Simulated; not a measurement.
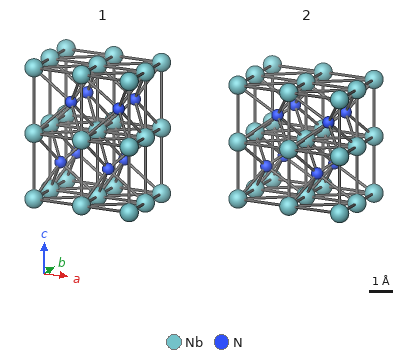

Two geometries of crystalline NbN (a generated structure, set up in P6_3/mmc), drawn at one scale. One is the start of a relaxation, the other its converged end. A ball-and-stick model of the cell of the calculation, repeated 2 × 2 × 1 with one cell outlined, seen slightly off an axis.

Computed with an electronic-structure code, DFT PBEsol, scalar-relativistic, plane waves, PAW. Settings: plane-wave cutoff 420 eV; k-point mesh 12 × 12 × 9; occupations gaussian; smearing width 0.1 eV; no spin polarisation; cell and atoms relaxed; force threshold 0.01 eV/Å; at most 45 steps.

**Which geometry has the lower energy?**

Structure 1 is the relaxed one. Case: stacking AA. Over 7 accepted moves (9 points after the start) the energy falls by 359 meV per atom. All forces vanish by symmetry, so only the cell relaxes. Pressure: 18.52 GPa at the start and 0.00 GPa at the end. The SCF was repeated twice at an unchanged geometry on a basis and grid sized afresh for the cell, which shifted the energy by 9.4 meV per atom at most. No atom moves by more than 0.005 Å relative to the cell. The volume changes by +1.2 %, with a = b 3.102 → 2.906 Å (−6.3 %), c 5.044 → 5.813 Å (+15.3 %). Among the contacts that change: Nb–Nb 2.522 → 2.907 Å, Nb–Nb 3.102 → 2.906 Å, N–Nb 2.190 → 2.220 Å. Bond angles that change, for instance: Nb–N–Nb 70.3° → 81.8°, Nb–N–Nb 90.2° → 81.8°, Nb–N–Nb 131.7° → 135.6°. The space group stays P6_3/mmc (No. 194). Cost: 2.2 min on 1 thread of Intel(R) Xeon(R) Processor @ 2.50GHz (Skylake/Cascade Lake), with other jobs on the host, peak memory 0.4 GiB.
